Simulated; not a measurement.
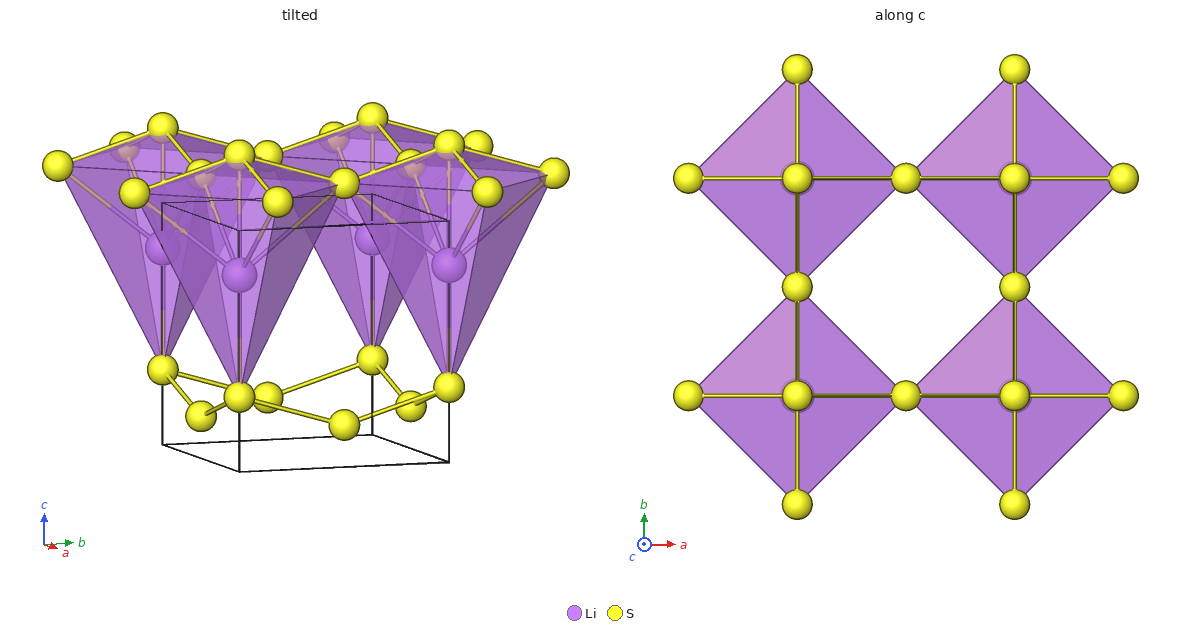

A polyhedral rendering, viewed slightly off an axis and along the c axis. One conventional unit cell is framed, with atoms on its boundary repeated. Some neighbours outside the box are added. Cell: a = 4.45 Å, b = 4.45 Å, c = 4.86 Å, α = 90.00°, β = 90.00°, γ = 90.00°.

The structure comes from a structure type filled with these elements by a generator (whether the compound takes this form wasn't checked). Earlier steps of the study may have refined or changed the cell and positions. An electronic-structure calculation with the program was run on it.

> Summary of the structure:

The stoichiometry is LiS$_{3}$. Space group: P4mm (No. 99). Lattice: primitive tetragonal. Cell content 1 Li, 3 S; Z = 1. Each Li atom is coordinated by six S at about 2.4 to 2.8 Å. S takes two kinds of site: 2c with two Li and two S (about 2.8 Å to Li, 2.3 Å to S); 1a with four S and two Li (about 2.3 Å to S, 2.4 Å to Li). With all bonds counted the structure is a three-dimensional framework. Leaving out the bonds to Li, what remains is S layers parallel to (001).

The calculation used an electronic-structure code, DFT PBE, scalar-relativistic, plane waves, PAW, with a 420 eV plane-wave basis, 10×10×10 k-points, Gaussian smearing of 0.1 eV, no spin polarisation.

> What does the calculation say: metal or gapped?

No gap: in this calculation bands cross the Fermi level.

> Give the Bader charge of each element.

Li +0.90 e; S -0.35 to -0.20 e.

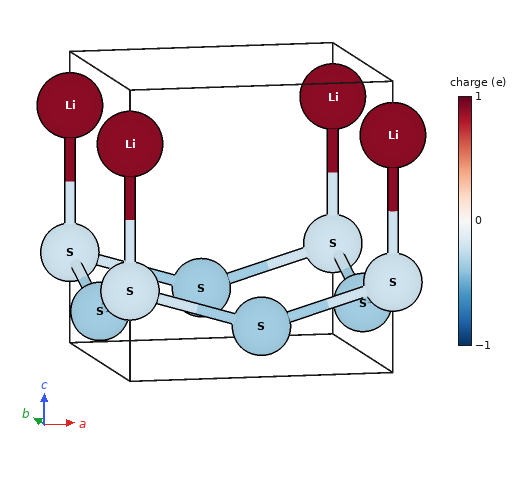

The atoms coloured by those charges. The run's cell of 4 atoms is drawn.

> Has the structure come to rest?

Yes. All forces vanish to within 0.01 eV/Å. The pressure is 0.0 GPa, close to zero.

The PBE single point behind this (4 atoms in its input) needed 43 s on one thread of AMD EPYC 9R45 (Zen 5), with a peak memory of 0.57 GiB. The command was `dft run input.yaml --threads 1 --pin off --max-ram 2048MiB --backend cpu --events-out ev --progress --plain --runs-dir out`. The host was shared with other jobs. The program was a development build.
